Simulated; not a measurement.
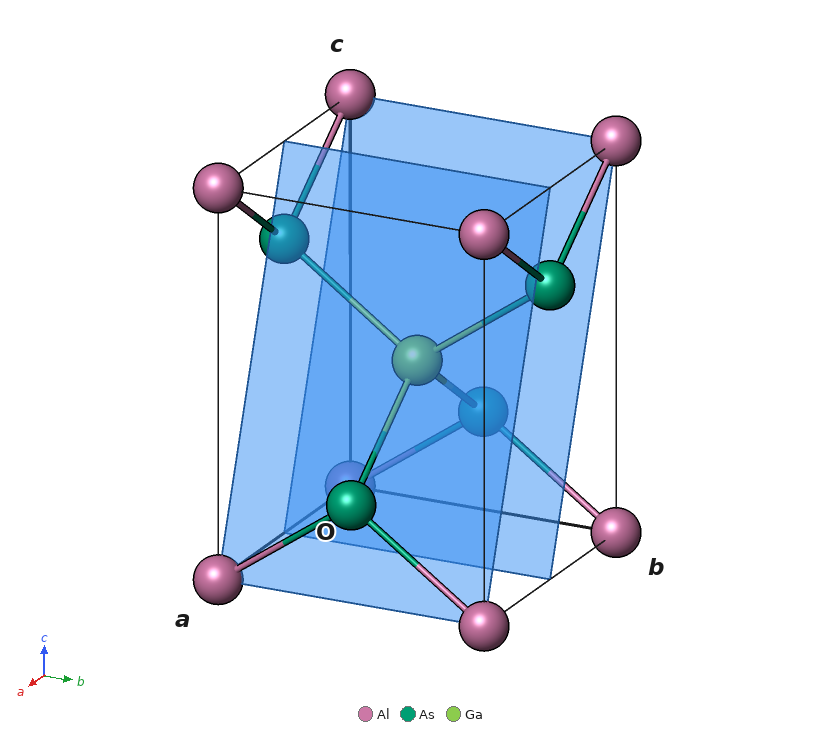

For AlGaAs2, the geometry relaxed with DFT, r2SCAN, plane waves, PAW; the starting structure was generated, so it need not be a known form of this composition: every member of one family of equally spaced planes, hx + ky + lz = a whole number, that cuts the unit cell is shaded (one member passes through the origin O, touching the cell only at an edge or corner). Geometry calculated from the standardised cell; symmetry tolerance 0.002 Å.

a = 4.016 Å, b = 4.016 Å, c = 5.662 Å, α = 90.00°, β = 90.00°, γ = 90.00°.

**Index the planes.**

(2 0 1); the opposite sign names the same planes. The member next to the origin meets the axes a at 1/2, b never, c at 1.

**What is the spacing?**

d = 1.892 Å.

**Which atoms of the cell lie in these planes (within 0.03 Å)?**

The Al atom.

**The space group is No. 115, P-4m2. How many reflections hkl are equivalent to this one (itself included), and does it occur?**

8 reflections are equivalent in the Laue class 4/mmm. The space group allows the reflection.

Timing: the r2SCAN relaxation behind this (4 atoms in its input) took 26 s on 2 threads (processor not recorded). The program was a development build.
